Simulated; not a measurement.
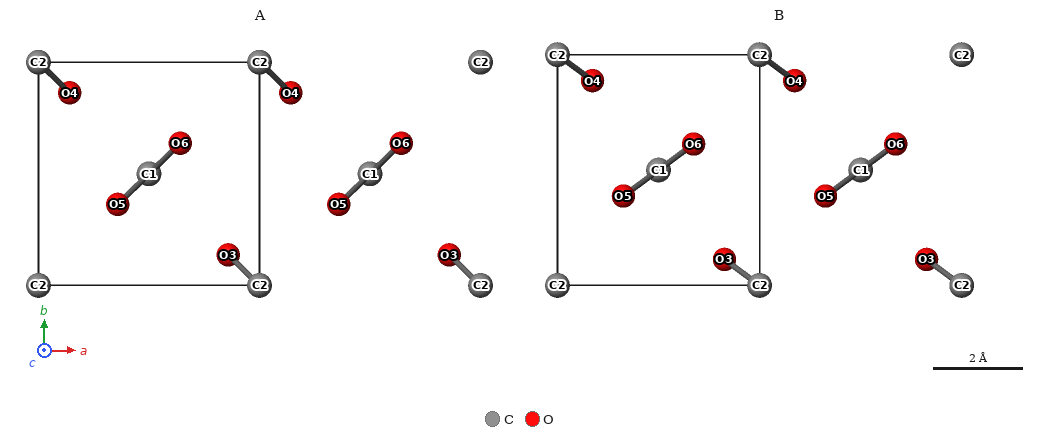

Two geometries of a crystal of CO2 (built on the MgF2-58 type type), drawn at one scale. One is the start of a relaxation, the other its converged end. Style: ball-and-stick. Shown: the cell of the calculation, repeated 2 × 1 × 1 with one cell outlined, along the c axis.

Method: DFT, r2SCAN+rVV10, plane waves, PAW. Set-up: plane-wave cutoff 500 eV; k-point mesh 6 × 6 × 10; occupations fermi dirac; smearing width 0.03 eV; no spin polarisation; cell and atoms relaxed; force threshold 0.01 eV/Å; at most 120 steps.

Which geometry has the lower energy?

Structure B is the relaxed one. Over 15 accepted moves (18 points after the start) the energy falls by 17.4 meV per cell of the calculation. The largest force component goes from 0.011 to 0.00074 eV/Å. Pressure: −1.23 GPa at the start and 0.00 GPa at the end. The line search rejected the trial step at point 13 of the run, counted from 0. At 2 points the geometry stayed and the basis and grid were re-selected for the new cell (energy shift of 3.0 meV per cell of the calculation at most each time). The largest moves relative to the cell, 0.20 Å, are those of O3, O4, O5 and O6. O4 goes along [3 2 0]. C stays in place. The volume changes by −5.5 %, with a 5.022 → 4.592 Å (−8.6 %), b 5.071 → 5.243 Å (+3.4 %), c 2.137 → 2.135 Å (−0.1 %). The space group stays Pnnm (No. 58). Cost: 2.3 min on 2 threads of Arm Neoverse V2 (shared host), peak memory 0.63 GiB.
